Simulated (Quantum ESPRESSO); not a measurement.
Run report: ScSi, projected density-of-states run (part 2 of 2)

Continued. System: ScSi (4 atoms in the cell). Method: Kohn-Sham DFT of a periodic cell, PBE, SSSP 1.3 efficiency PBE, no spin polarisation (Quantum ESPRESSO 7.5); cutoff 816.34 eV, 8×8×5 k-mesh, cold smearing of 0.05 eV. The structure was made by swapping elements on the sites of another compound; it need not be a known phase.

Geometry of the input (Å; fractional positions):
```
3.5885  0.0000  0.0000
0.0000  3.5885  0.0000
0.0000  0.0000  5.5470
Sc 0.0000  0.5000  0.5000
Sc 0.5000  0.0000  0.0000
Si 0.5000  0.5000  0.2500
Si 0.5000  0.5000  0.7500
```

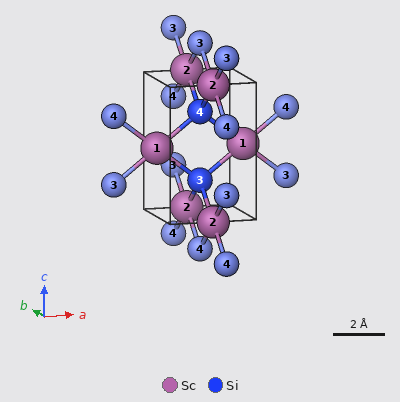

*The input geometry (ball-and-stick view of the cell of the calculation, seen slightly off an axis; neighbours outside the cell are drawn fainter; atoms are numbered from 1 in the order of the input). An atom can appear more than once, as a periodic image.*

Log, continued:
```
   -38.2142 -38.2101 -17.2389 -17.1634 -17.0853 -17.0431 -17.0193 -16.9941
     1.7757   2.7154   7.5483   8.1991   8.3920   8.5706  10.0392  10.8281
    11.0980  11.7475  12.3631  13.1034  13.7779  14.3744

          k = 0.1250 0.3750 0.0000 (  3770 PWs)   bands (ev):

   -38.2129 -38.2055 -17.2932 -17.1534 -17.0977 -17.0563 -17.0245 -16.9915
     1.6938   4.3922   6.4046   6.5820   8.5821   9.2968   9.3471  10.9520
    11.9857  12.2889  12.6057  13.0598  13.1775  14.2926

          k = 0.1250 0.3750 0.1294 (  3783 PWs)   bands (ev):

   -38.2123 -38.2061 -17.2975 -17.1553 -17.1061 -17.0432 -17.0238 -16.9907
     1.8116   3.9352   6.7275   6.9683   8.3477   8.7914   9.9580  11.0809
    11.6268  12.1290  12.5490  13.0790  13.5339  14.2564

          k = 0.1250 0.3750 0.2588 (  3792 PWs)   bands (ev):

   -38.2110 -38.2074 -17.3042 -17.1577 -17.1163 -17.0309 -17.0138 -16.9938
     2.0871   3.2983   7.1311   7.6089   8.0473   8.4393  10.5334  11.0934
    11.1947  11.8369  12.4446  13.3700  13.7209  14.1423

          k = 0.1250-0.5000 0.0000 (  3764 PWs)   bands (ev):

   -38.2098 -38.2062 -17.3185 -17.1516 -17.1105 -17.0277 -17.0234 -17.0153
     2.0053   4.3379   6.0747   6.6916   8.5486   9.3925   9.4188  10.9288
    11.9943  12.4609  12.6519  12.6619  13.2820  14.3652

          k = 0.1250-0.5000 0.1294 (  3792 PWs)   bands (ev):

   -38.2098 -38.2062 -17.3232 -17.1530 -17.1185 -17.0246 -17.0213 -17.0061
     2.0702   4.0557   6.2447   7.1206   8.2091   8.7956  10.2043  11.0004
    11.6140  12.5569  12.7028  12.9278  13.0162  14.1131

          k = 0.1250-0.5000 0.2588 (  3794 PWs)   bands (ev):

   -38.2098 -38.2062 -17.3306 -17.1550 -17.1294 -17.0251 -17.0117 -16.9947
     2.2001   3.6645   6.7101   7.5101   7.8529   8.3925  11.0489  11.1061
    11.2740  11.8637  12.8533  12.8574  13.5536  13.8094

          k = 0.2500 0.2500 0.0000 (  3770 PWs)   bands (ev):

   -38.2140 -38.2044 -17.2554 -17.1918 -17.0764 -17.0692 -17.0441 -16.9787
     1.5871   4.3950   6.3303   7.8292   7.9120   8.7958   9.1660  11.0557
    12.3766  12.4880  12.6106  12.7476  12.8652  13.7462

          k = 0.2500 0.2500 0.1294 (  3779 PWs)   bands (ev):

   -38.2131 -38.2054 -17.2509 -17.2018 -17.0769 -17.0669 -17.0370 -16.9822
     1.7504   3.8387   6.8685   7.8409   8.2004   8.7408   9.0280  11.1974
    11.6541  11.9120  12.5432  13.0666  13.7149  13.7634

          k = 0.2500 0.2500 0.2588 (  3783 PWs)   bands (ev):

   -38.2107 -38.2077 -17.2389 -17.2213 -17.0759 -17.0709 -17.0153 -16.9943
     2.2244   2.9593   7.5362   7.8214   8.6198   8.7491   9.1544  10.3798
    11.4555  11.5700  12.7355  13.3027  13.5223  14.0399

          k = 0.2500 0.3750 0.0000 (  3779 PWs)   bands (ev):

   -38.2090 -38.2036 -17.3049 -17.1991 -17.1006 -17.0465 -17.0426 -16.9934
     2.2047   4.2660   6.6751   6.9363   8.1091   8.8496   9.4685  10.8781
    12.1816  12.2712  12.7018  12.7818  12.9818  14.1238

          k = 0.2500 0.3750 0.1294 (  3776 PWs)   bands (ev):

   -38.2085 -38.2041 -17.3017 -17.2067 -17.1022 -17.0547 -17.0284 -16.9936
     2.3214   3.9517   6.8293   7.2794   8.2043   8.6585   9.3992  10.9193
    11.5050  11.8806  12.8019  13.0977  13.5180  14.1190

          k = 0.2500 0.3750 0.2588 (  3780 PWs)   bands (ev):

   -38.2074 -38.2052 -17.2957 -17.2192 -17.1046 -17.0601 -17.0112 -16.9972
     2.6171   3.4115   7.2242   7.6808   8.0289   8.6791   9.5070  10.4479
    11.2013  11.3383  13.0025  13.5004  13.6496  14.1302

          k = 0.2500-0.5000 0.0000 (  3778 PWs)   bands (ev):

   -38.2061 -38.2040 -17.3282 -17.1992 -17.1121 -17.0459 -17.0192 -17.0119
     2.5353   4.2126   6.1877   7.1534   8.2712   8.8649   9.6544  10.8060
    11.9331  12.0990  12.6720  12.9600  13.0886  13.8799

          k = 0.2500-0.5000 0.1294 (  3776 PWs)   bands (ev):

   -38.2061 -38.2040 -17.3257 -17.2055 -17.1141 -17.0498 -17.0155 -17.0062
     2.6018   4.0274   6.3787   7.3919   8.3569   8.5127   9.6875  10.7674
    11.4066  11.9159  12.7281  13.2608  13.3536  13.8951

          k = 0.2500-0.5000 0.2588 (  3776 PWs)   bands (ev):

   -38.2061 -38.2040 -17.3212 -17.2157 -17.1173 -17.0540 -17.0100 -16.9990
     2.7414   3.7277   6.9207   7.7082   7.7234   8.5578   9.9479  10.7111
    10.9378  11.1505  12.9481  13.5651  13.7378  13.8473

          k = 0.3750 0.3750 0.0000 (  3764 PWs)   bands (ev):

   -38.2048 -38.2020 -17.3341 -17.2266 -17.1129 -17.0589 -17.0253 -16.9988
     2.8619   4.1388   6.6763   6.9129   7.8146   9.1734   9.8283  10.8237
    11.6302  12.0672  12.3958  12.6725  13.1778  13.8493

          k = 0.3750 0.3750 0.1294 (  3779 PWs)   bands (ev):

   -38.2045 -38.2022 -17.3247 -17.2382 -17.1090 -17.0669 -17.0189 -16.9994
     2.9556   3.9630   6.8494   7.0253   8.1172   9.0479   9.4494  10.7483
    11.1094  11.2330  13.0568  13.2068  13.4386  13.9010

          k = 0.3750 0.3750 0.2588 (  3775 PWs)   bands (ev):

   -38.2038 -38.2029 -17.2995 -17.2667 -17.0981 -17.0825 -17.0089 -17.0023
     3.2166   3.5881   7.2439   7.2887   8.4556   8.7279   9.1644  10.0539
    10.7756  10.8277  13.2604  13.3993  14.0232  14.0613

          k = 0.3750-0.5000 0.0000 (  3774 PWs)   bands (ev):

   -38.2025 -38.2018 -17.3516 -17.2324 -17.1210 -17.0610 -17.0107 -17.0085
     3.2284   4.0861   6.2854   6.8325   8.2075   9.3335  10.1350  10.8232
    11.2480  11.7703  12.1263  12.6254  13.4297  13.4554

          k = 0.3750-0.5000 0.1294 (  3764 PWs)   bands (ev):

   -38.2025 -38.2018 -17.3415 -17.2437 -17.1166 -17.0673 -17.0098 -17.0069
     3.2813   3.9872   6.4886   6.9688   8.4750   9.0579   9.7902  10.4375
    10.9298  11.0510  12.6946  13.2378  13.6455  13.7099

          k = 0.3750-0.5000 0.2588 (  3778 PWs)   bands (ev):

   -38.2025 -38.2018 -17.3168 -17.2704 -17.1060 -17.0805 -17.0084 -17.0047
     3.4063   3.7946   7.0249   7.2743   8.2433   8.9841   9.2557  10.2672
    10.2774  10.6456  12.9241  13.4014  14.0678  14.2767

          k =-0.5000-0.5000 0.0000 (  3792 PWs)   bands (ev):

   -38.2010 -38.2010 -17.3662 -17.2409 -17.1274 -17.0645 -17.0071 -17.0071
     3.6298   4.0336   6.3207   6.3207   8.6260   9.6676  10.8232  10.8232
    10.8820  10.9084  12.1016  12.1016  13.4587  13.4587

          k =-0.5000-0.5000 0.1294 (  3772 PWs)   bands (ev):

   -38.2009 -38.2009 -17.3543 -17.2530 -17.1214 -17.0705 -17.0074 -17.0074
     3.6536   3.9747   6.5261   6.5261   8.8667   9.7450   9.8421   9.8421
    10.6955  10.7210  12.6909  12.6909  13.8260  13.8260

          k =-0.5000-0.5000 0.2588 (  3792 PWs)   bands (ev):

   -38.2009 -38.2009 -17.3232 -17.2845 -17.1057 -17.0863 -17.0078 -17.0078
     3.7274   3.8468   7.0444   7.0444   8.6691   8.6691   9.4759   9.9715
    10.1891  10.3186  12.9099  12.9099  14.6425  14.6425

     the Fermi energy is    10.4756 ev

!    total energy              =    -206.19600093 Ry
     estimated scf accuracy    <          6.0E-11 Ry
     smearing contrib. (-TS)   =      -0.00006691 Ry
     internal energy E=F+TS    =    -206.19593401 Ry

     The total energy is F=E-TS. E is the sum of the following terms:
     one-electron contribution =     -75.84814838 Ry
     hartree contribution      =      47.62542696 Ry
     xc contribution           =     -37.00233831 Ry
     ewald contribution        =    -140.97087428 Ry

     convergence has been achieved in   9 iterations

     Forces acting on atoms (cartesian axes, Ry/au):

     atom    1 type  1   force =     0.00000000    0.00000000    0.00000000
     atom    2 type  1   force =     0.00000000    0.00000000    0.00000000
     atom    3 type  2   force =     0.00000000    0.00000000    0.00000000
     atom    4 type  2   force =     0.00000000    0.00000000    0.00000000

     Total force =     0.000000     Total SCF correction =     0.000000

     Computing stress (Cartesian axis) and pressure

          total   stress  (Ry/bohr**3)                   (kbar)     P=      415.76
   0.00263400   0.00000000   0.00000000          387.48        0.00        0.00
   0.00000000   0.00263400   0.00000000            0.00      387.48        0.00
   0.00000000   0.00000000   0.00321087            0.00        0.00      472.34

=------------------------------------------------------------------------------=
   JOB DONE.
=------------------------------------------------------------------------------=
```

File pp_density.out:
```
This program is part of the open-source Quantum ESPRESSO suite
     for quantum simulation of materials; please cite
         "P. Giannozzi et al., J. Phys.:Condens. Matter 21 395502 (2009);
         "P. Giannozzi et al., J. Phys.:Condens. Matter 29 465901 (2017);
         "P. Giannozzi et al., J. Chem. Phys. 152 154105 (2020);
          URL
     in publications or presentations arising from this work. More details at

     ./tmp/pwscf.save/

     IMPORTANT: XC functional enforced from input :
     Exchange-correlation= PBE
                           (   1   4   3   4   0   0   0)
     Any further DFT definition will be discarded
     Please, verify this is what you really want

     G-vector sticks info
     --------------------
     sticks:   dense  smooth     PW     G-vecs:    dense   smooth      PW
     Sum        1609     877    261                75149    30271    4865

     Using Slab Decomposition

     Calling punch_plot, plot_num =   0
     Writing data to file  density.dat
     Reading data from file  density.dat

     Writing data to be plotted to file density.cube
     Plot Type: 3D                     Output format: Gaussian cube

=------------------------------------------------------------------------------=
   JOB DONE.
=------------------------------------------------------------------------------=
```

File pp_potential.out:
```
This program is part of the open-source Quantum ESPRESSO suite
     for quantum simulation of materials; please cite
         "P. Giannozzi et al., J. Phys.:Condens. Matter 21 395502 (2009);
         "P. Giannozzi et al., J. Phys.:Condens. Matter 29 465901 (2017);
         "P. Giannozzi et al., J. Chem. Phys. 152 154105 (2020);
          URL
     in publications or presentations arising from this work. More details at

     ./tmp/pwscf.save/

     IMPORTANT: XC functional enforced from input :
     Exchange-correlation= PBE
                           (   1   4   3   4   0   0   0)
     Any further DFT definition will be discarded
     Please, verify this is what you really want

     G-vector sticks info
     --------------------
     sticks:   dense  smooth     PW     G-vecs:    dense   smooth      PW
     Sum        1609     877    261                75149    30271    4865

     Using Slab Decomposition

     Calling punch_plot, plot_num =  11
     Writing data to file  potential.dat
     Reading data from file  potential.dat

     Writing data to be plotted to file potential.cube
     Plot Type: 3D                     Output format: Gaussian cube

=------------------------------------------------------------------------------=
   JOB DONE.
=------------------------------------------------------------------------------=
```

File nscf.out:
```
This program is part of the open-source Quantum ESPRESSO suite
     for quantum simulation of materials; please cite
         "P. Giannozzi et al., J. Phys.:Condens. Matter 21 395502 (2009);
         "P. Giannozzi et al., J. Phys.:Condens. Matter 29 465901 (2017);
         "P. Giannozzi et al., J. Chem. Phys. 152 154105 (2020);
          URL
     in publications or presentations arising from this work. More details at

     Atomic positions and unit cell read from directory:
     ./tmp/pwscf.save/

     Message from routine setup:
     using ibrav=0 with symmetry is DISCOURAGED, use correct ibrav instead
     [opt_tetra]  Optimized tetrahedron method is used.

     G-vector sticks info
     --------------------
     sticks:   dense  smooth     PW     G-vecs:    dense   smooth      PW
     Sum        1609     877    261                75149    30271    4897

     Using Slab Decomposition

     bravais-lattice index     =            0
     lattice parameter (alat)  =       6.7813  a.u.
     unit-cell volume          =     482.0432 (a.u.)^3
     number of atoms/cell      =            4
     number of atomic types    =            2
     number of electrons       =        30.00
     number of Kohn-Sham states=           22
     kinetic-energy cutoff     =      60.0000  Ry
     charge density cutoff     =     440.0000  Ry
     Exchange-correlation= PBE
                           (   1   4   3   4   0   0   0)

     celldm(1)=   6.781307  celldm(2)=   0.000000  celldm(3)=   0.000000
     celldm(4)=   0.000000  celldm(5)=   0.000000  celldm(6)=   0.000000

     crystal axes: (cart. coord. in units of alat)
               a(1) = (   1.000000   0.000000   0.000000 )
               a(2) = (   0.000000   1.000000   0.000000 )
               a(3) = (   0.000000   0.000000   1.545773 )

     reciprocal axes: (cart. coord. in units 2 pi/alat)
               b(1) = (  1.000000  0.000000  0.000000 )
               b(2) = (  0.000000  1.000000  0.000000 )
               b(3) = (  0.000000  0.000000  0.646925 )

     PseudoPot. # 1 for Sc read from file:
     Sc_ONCV_PBE-1.0.oncvpsp.upf
     Pseudo is Norm-conserving, Zval = 11.0
     Generated using ONCVPSP code by D. R. Hamann
     Using radial grid of 1662 points,  6 beta functions with:
                l(1) =   0
                l(2) =   0
                l(3) =   1
                l(4) =   1
                l(5) =   2
                l(6) =   2

     PseudoPot. # 2 for Si read from file:
     Si.pbe-n-rrkjus_psl.1.0.0.UPF
     Pseudo is Ultrasoft + core correction, Zval =  4.0
     Generated using "atomic" code by A. Dal Corso  v.5.1
     Using radial grid of 1141 points,  6 beta functions with:
                l(1) =   0
                l(2) =   0
                l(3) =   1
                l(4) =   1
                l(5) =   2
                l(6) =   2
     Q(r) pseudized with 0 coefficients

     atomic species   valence    mass     pseudopotential
     Sc               11.00    44.95590     Sc( 1.00)
     Si                4.00    28.08500     Si( 1.00)

     16 Sym. Ops., with inversion, found ( 8 have fractional translation)

   Cartesian axes

     site n.     atom                  positions (alat units)
         1        Sc     tau(   1) = (   0.0000000   0.5000000   0.7728867  )
         2        Sc     tau(   2) = (   0.5000000   0.0000000   0.0000000  )
         3        Si     tau(   3) = (   0.5000000   0.5000000   0.3864433  )
         4        Si     tau(   4) = (   0.5000000   0.5000000   1.1593300  )

     number of k points=   140 (tetrahedron method)

     Number of k-points >= 100: set verbosity='high' to print them.

     Dense  grid:    75149 G-vectors     FFT dimensions: (  45,  45,  72)

     Smooth grid:    30271 G-vectors     FFT dimensions: (  36,  36,  54)

     The potential is recalculated from file :
     ./tmp/pwscf.save/charge-density

     Starting wfcs are   28 randomized atomic wfcs

     Band Structure Calculation
     Davidson diagonalization with overlap
     c_bands:  1 eigenvalues not converged
     c_bands:  1 eigenvalues not converged

     ethr =  3.33E-11,  avg # of iterations = 59.3

     End of band structure calculation

     Number of k-points >= 100: set verbosity='high' to print the bands.

     the Fermi energy is    10.4646 ev
     (compare with:    10.4756 eV, computed in scf)

=------------------------------------------------------------------------------=
   JOB DONE.
=------------------------------------------------------------------------------=
```

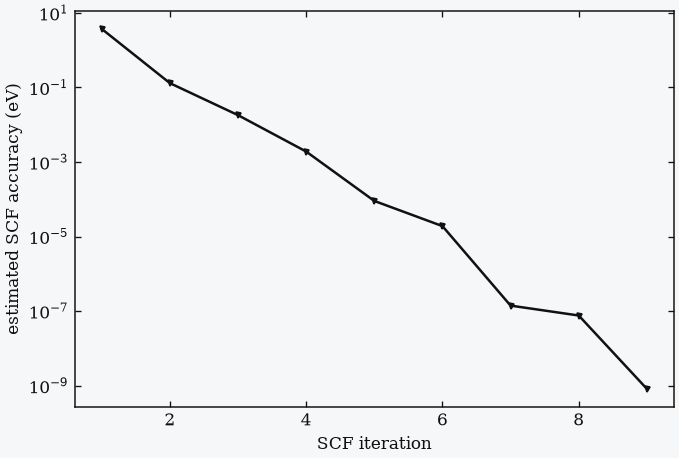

*Convergence of the self-consistent field: estimated SCF accuracy against the iteration.*

The field takes 9 iterations in all.

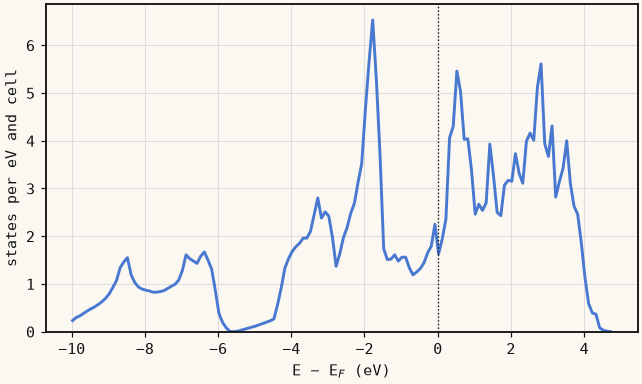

*Density of states from the levels on the mesh of the run, whose fine structure reflects that mesh, with energies from the Fermi level of the run.*

At the top of the window the curve may fall because the computed bands end.

Key numbers:

```tsv
quantity	value
outcome	converged
space group (tolerance 0.01 Å)	P4₂/mmc (131)
electrons treated	30
free energy	−2805.4395 eV
Fermi energy	10.476 eV
gap on the k-point mesh	none (metallic)
pressure	41.58 GPa
largest force (length of the vector)	under 0.001 eV/Å
wall time	3.7 min
peak memory	0.36 GiB
```

Notes on the run: eigenvalues not converged. The cell is under a pressure of 42 GPa at this level, so it is not at its equilibrium volume.

Hardware: one thread of Intel Xeon Platinum 8488C (Sapphire Rapids). The host was shared with other jobs.
